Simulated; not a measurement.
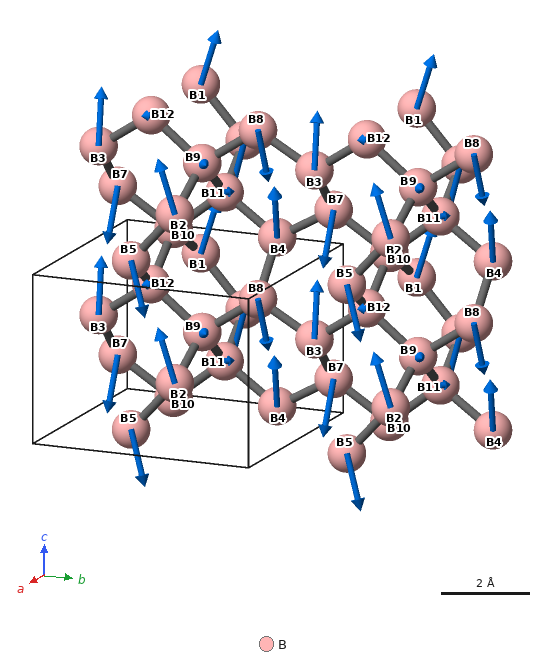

This is a relaxation of solid B (a generated structure, set up in P4_322) (coarse preliminary run). The starting structure is drawn; blue arrows show the displacements (the part carried along by the change of the cell is left out), magnified 5 times.

Style: ball-and-stick. Shown: the cell of the calculation, repeated 1 × 2 × 2 with one cell outlined, slightly off an axis.

Method: DFT PBE, scalar-relativistic, plane waves, PAW. (plane-wave cutoff 420 eV; k-point mesh 4 × 4 × 4; occupations gaussian; smearing width 0.1 eV; no spin polarisation; cell and atoms relaxed; force threshold 0.04 eV/Å; at most 70 steps)

### What did the optimiser do to the structure, and how much energy did it gain?

Over 10 accepted moves (14 points after the start) the energy falls by 402 meV per atom. Largest force component: 0.97 eV/Å at the start, 0.019 eV/Å at the end. Pressure: 28.73 GPa at the start and 0.11 GPa at the end. The line search rejected the trial steps at points 7, 10 of the run, counted from 0. At 2 points the geometry stayed and the basis and grid were re-selected for the new cell (energy shift of 12.8 meV per atom at most each time). The largest moves relative to the cell, 0.27 Å, are those of B atoms. The drawn cell changes as follows: a = b 5.356 → 6.228 Å (+16.3 %), c 3.971 → 3.451 Å (−13.1 %); the volume changes by +17.5 %. Near-neighbour distances that change, for instance: B–B 2.979 → 2.192 Å, B–B 1.617 → 1.915 Å, B–B 1.609 → 1.767 Å, B–B 1.615 → 1.644 Å. Among the angles between lasting bonds that change: B–B–B 117.1° → 154.6°, B–B–B 108.3° → 131.9°, B–B–B 111.3° → 94.8°. The space group stays P4_322 (No. 95).

Limits of the set-up: the k-point mesh may be coarse for a cell with partly filled bands.

Timing: the PBE cell relaxation behind this (12 atoms in its input) needed 2.8 min of wall time on one thread of Intel Xeon at 2.5 GHz (Skylake/Cascade Lake), with a peak memory of 0.37 GiB. Command: `dft run input.yaml --threads 1 --pin off --max-ram 2560MiB --backend cpu --events-out ev --progress --plain --runs-dir out`. The host was shared with other jobs. The program was a development build.
